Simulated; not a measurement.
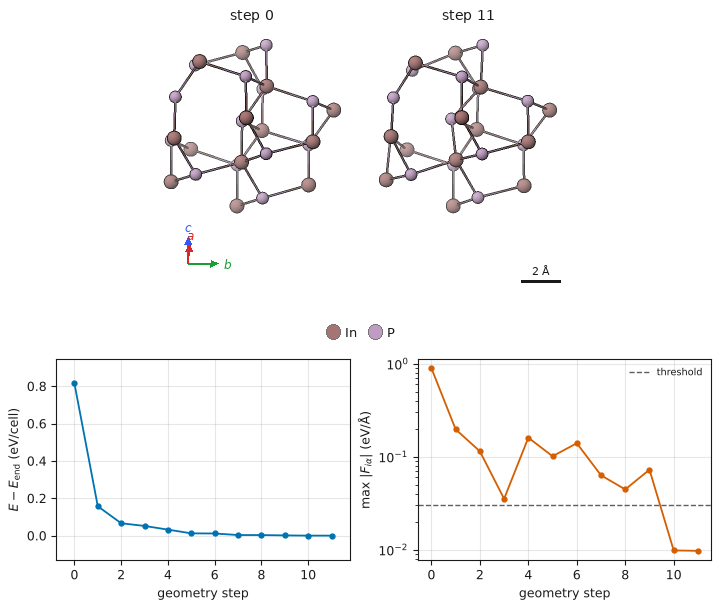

First and last geometry of a relaxation of a defect cell of composition In₄₇P₄₈ (cell charge +1), with the history of the run. The picture is a ball-and-stick view of the atoms within 5.0 Å of the atom that moves most (axes of the cell of the calculation (origin shifted)), seen from a free direction.

Theory: DFT, PBEsol, PAW, plane waves. Set-up: plane-wave cutoff 420 eV; k-point mesh 1 × 1 × 1; mesh shifted by (0.25, 0.25, 0.25); collinear spin; atoms relaxed in a fixed cell; force threshold 0.03 eV/Å; at most 80 steps.

What do the curves and the structures tell?

It converged. The largest moves, 0.37 Å, are those of P atoms. Largest moves by element: P 0.37 Å, In 0.18 Å. The cell stays as it was. Among the contacts that change: In–P 2.612 → 2.534 Å, In–P 2.482 → 2.551 Å, In–P 2.504 → 2.565 Å, In–P 2.570 → 2.523 Å. Among the angles between lasting bonds that change: In–P–In 110.8° → 102.5°, P–In–P 108.7° → 116.8°, In–P–In 109.6° → 103.2°. The energy falls by 0.815 eV per cell of the calculation in 11 geometry steps. The largest force component goes from 0.89 to 0.0097 eV/Å. The program noted that the starting moments weren't kept. The run may lie on a higher electronic state than the lowest, so the end point isn't shown to be the ground-state structure. Cost: 40 s on 1 × NVIDIA GB200 with 8 threads of Arm Neoverse-V2, peak memory 3.1 GiB.

Limits of the set-up: the cell is charged, on a uniform background, and energies carry no finite-size correction.
